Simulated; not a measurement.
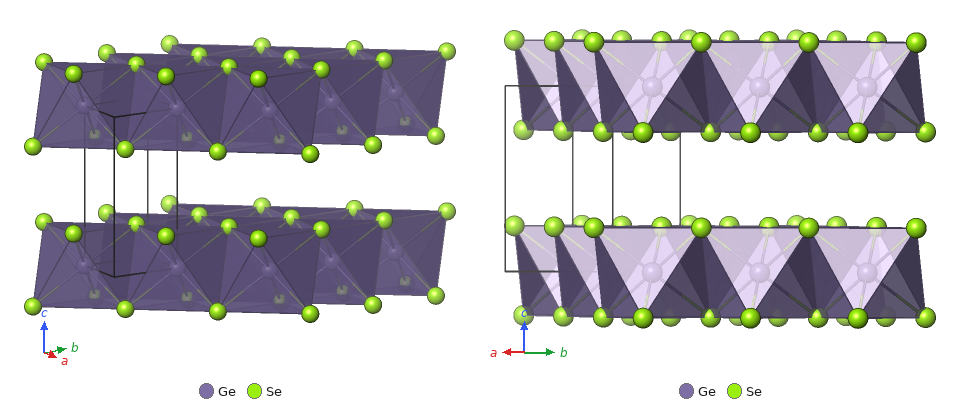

Polyhedra are drawn about Ge (bonds: Ge–Se below 2.9 Å); other atoms are plain spheres. Two views of the same piece.

GeSe₂ (space group P-3m1, No. 164): the input geometry of an electronic-structure calculation (not necessarily at equilibrium); the starting structure was generated, so it need not be a known form of this composition.

> What figure surrounds each Ge atom, and what does it share with the other drawn polyhedra?

Ge: GeSe6 octahedron, sharing edges with six neighbours.

> How do these polyhedra hang together as a whole?

They form layers of edge-sharing octahedra parallel to (001).

> How far apart are the centres of linked polyhedra?

Centre to centre across a shared edge: 3.60 Å.

Timing: the r2SCAN single point behind this (3 atoms in its input) took 6.6 s (wall time) on 4 threads (processor not recorded). The program was a development build.
